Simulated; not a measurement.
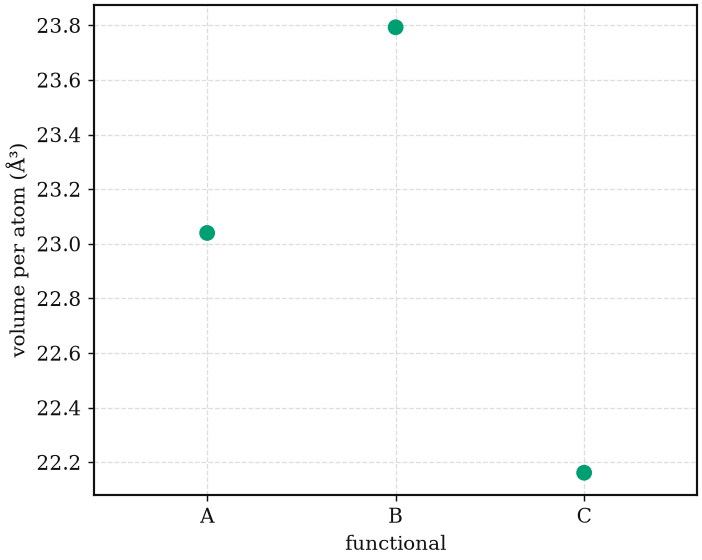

The picture above shows the volume per atom by functional for ZnSe. The labels are replaced by letters. In alphabetical order the cases are: PBE; PBEsol; r2SCAN.

Calculation: relaxed lattice of one prototype by several density functionals, zero stress, symmetry kept, spin-unpolarised plane waves.

| setting | value |
| --- | --- |
| prototype | h-MgO (five-fold) |
| atoms in cell | 4 |
| periodic directions | 3 |

### Which letter stands for which functional?

A: r2SCAN (23.0 Å³); B: PBE (23.8 Å³); C: PBEsol (22.2 Å³).

Time and hardware: 3 timed runs behind this (inputs of 4 atoms) took 20 to 73 s of wall time each, on 2 threads of Intel Xeon at 2.5 GHz (Skylake/Cascade Lake). The hosts were shared, and the program was a development build.
